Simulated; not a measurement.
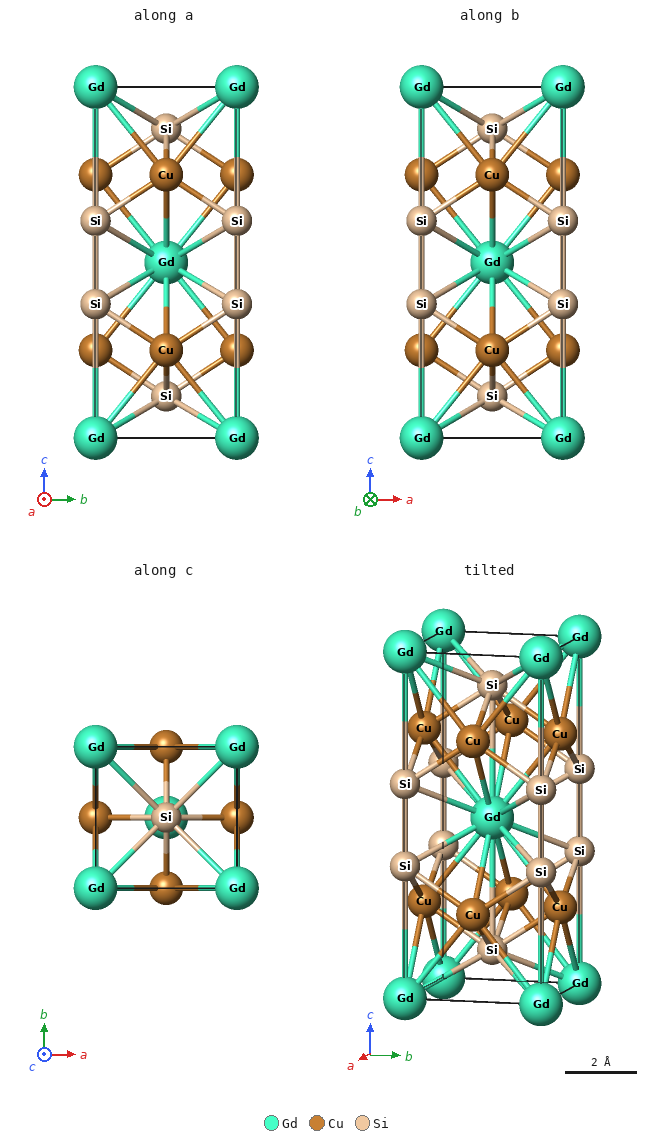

Ball-and-stick drawing of the structure, looking along the a axis, along the b axis, along the c axis and slightly off an axis. The parallelepiped is the conventional unit cell.

Lattice parameters: a = 4.0143 Å, b = 4.0143 Å, c = 9.9636 Å, α = 90.000°, β = 90.000°, γ = 90.000°.

Question: Express the structure as a CIF with its space group and independent sites, with free fractional coordinates to two decimals.

Answer:
```cif
data_structure
_symmetry_space_group_name_H-M 'I 4/m m m'
_symmetry_Int_Tables_number 139
_cell_length_a 4.0143
_cell_length_b 4.0143
_cell_length_c 9.9636
_cell_angle_alpha 90.000
_cell_angle_beta 90.000
_cell_angle_gamma 90.000
_cell_volume 160.56
loop_
_atom_site_label
_atom_site_type_symbol
_atom_site_symmetry_multiplicity
_atom_site_Wyckoff_symbol
_atom_site_fract_x
_atom_site_fract_y
_atom_site_fract_z
_atom_site_occupancy
Gd1 Gd 2 a 0.00 0.00 0.00 1
Cu1 Cu 4 d 0.00 0.50 0.25 1
Si1 Si 4 e 0.00 0.00 0.38 1
```

The model was built from a structure type filled with these elements by a generator (whether the compound takes this form wasn't checked). The geometry comes from a coarse first relaxation with DFT PBE, scalar-relativistic, plane waves, PAW.

Run time: the PBE cell relaxation behind this (5 atoms in its input) took 43 s on 8 threads of Intel Xeon Platinum 8259CL (Skylake/Cascade Lake), with a peak memory of 0.83 GiB. Launch command: `dft run input.yaml --threads 8 --pin off --max-ram 14336MiB --backend cpu --events-out ev --progress --plain --runs-dir out`. The host was shared, and the program was a development build.
